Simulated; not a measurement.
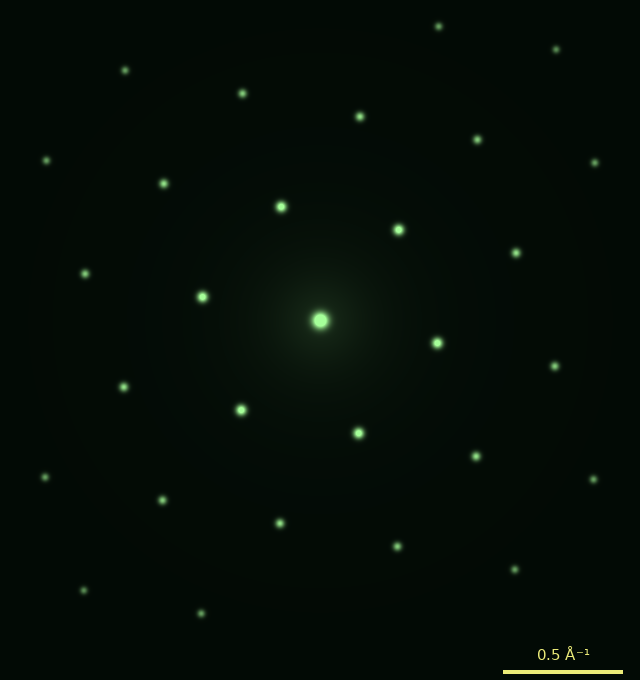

Computed electron diffraction pattern, 300 kV, single scattering only, B = 0.3 Å².

It belongs to Ni, space group Im-3m (No. 229), a = 2.801 Å. Structure: the input geometry of an electronic-structure calculation (not necessarily at equilibrium); the starting structure was generated, so it need not be a known form of this composition.

Measure the pattern against the scale bar and name the zone.

Answer. The spots form a hexagonal net with both shortest vectors at d = 1.98 Å, 60.0° apart. They index as -1 1 0 and -1 0 1, so the zone axis is [111] (or an equivalent direction of <111>).

List the strongest reflections.

Answer. Strongest reflections with d > 0.80 Å, one of each family (|F|² from tabulated Gaussian fits of the electron scattering factors, times a small damping for the curvature of the Ewald sphere):

| hkl | d (Å) | I (strongest = 100) |
| --- | --- | --- |
| 1 0 -1 | 1.981 | 100 |
| 2 -1 -1 | 1.144 | 31 |
| 2 0 -2 | 0.990 | 22 |

The PBE single point behind this took 12 s on 2 threads (processor not recorded). The program was a development build.
